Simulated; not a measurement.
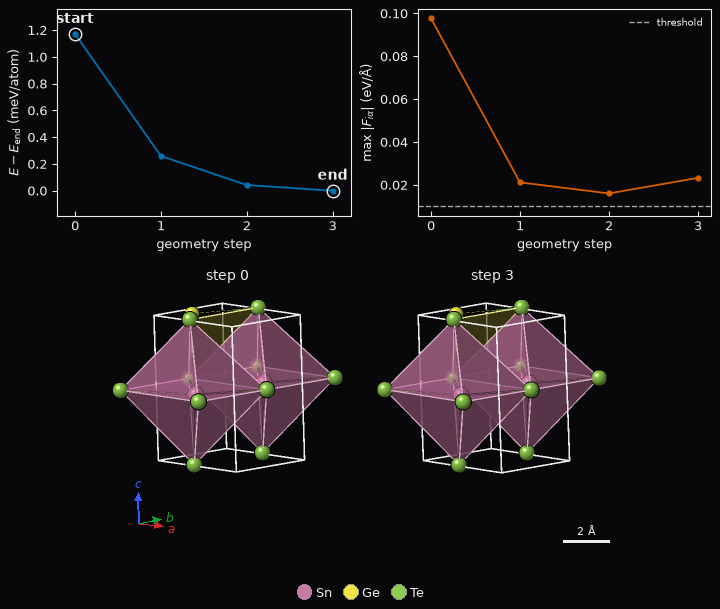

First and last geometry of a relaxation of solid SnGeTe2 (a generated structure, set up in Pm), with the history of the run. Style: polyhedral. Shown: the cell of the calculation, from a free direction.

Level of theory: DFT PBE, scalar-relativistic, plane waves, PAW. Set-up: plane-wave cutoff 420 eV; k-point mesh 8 × 8 × 6; occupations gaussian; smearing width 0.01 eV; no spin polarisation; cell relaxed at fixed volume; force threshold 0.01 eV/Å; at most 30 steps.

### Did the run converge, and what did it change?

The run was cut off at its time limit before it had confirmed the relaxation, so the last structure need not be the relaxed one. The Sn atom moves most relative to the cell: 0.032 Å along [3 0 −1]. Largest moves by element: Sn 0.032 Å, Te 0.027 Å, Ge 0.021 Å. The drawn cell changes at constant volume: a 4.588 → 4.609 Å (+0.5 %), b 4.417 → 4.394 Å (−0.5 %), c 6.381 → 6.389 Å (+0.1 %), β 92.3° → 93.2°. Among the contacts that change: Sn–Te 3.287 → 3.327 Å, Ge–Te 2.876 → 2.839 Å, Sn–Te 3.100 → 3.067 Å, Ge–Te 2.913 → 2.888 Å. The space group stays Pm (No. 6). Over 3 geometry steps the energy falls by 1.2 meV per atom. Largest force component: 0.098 eV/Å at the start, 0.023 eV/Å at the end. The pressure goes from −1.14 to −0.72 GPa.

```json
{"step": "0", "E − E(0), meV/atom": "0.00", "largest force component, eV/Å": "0.0977", "pressure, GPa": "-1.14"}
{"step": "1", "E − E(0), meV/atom": "-0.91", "largest force component, eV/Å": "0.0212", "pressure, GPa": "-0.88"}
{"step": "2", "E − E(0), meV/atom": "-1.13", "largest force component, eV/Å": "0.0161", "pressure, GPa": "-0.79"}
{"step": "3", "E − E(0), meV/atom": "-1.17", "largest force component, eV/Å": "0.0233", "pressure, GPa": "-0.72"}
```

Timing: the PBE fixed-volume relaxation behind this (4 atoms in its input) was stopped at its time limit after 2.3 min of wall time on one thread of Intel Xeon 6975P-C (Granite Rapids), with a peak memory of 0.76 GiB. Command: `dft run input.yaml --threads 1 --pin off --max-ram 3072MiB --backend cpu --events-out ev --progress --plain --runs-dir out`. The host was shared, so the time is rough. The program was a development build.
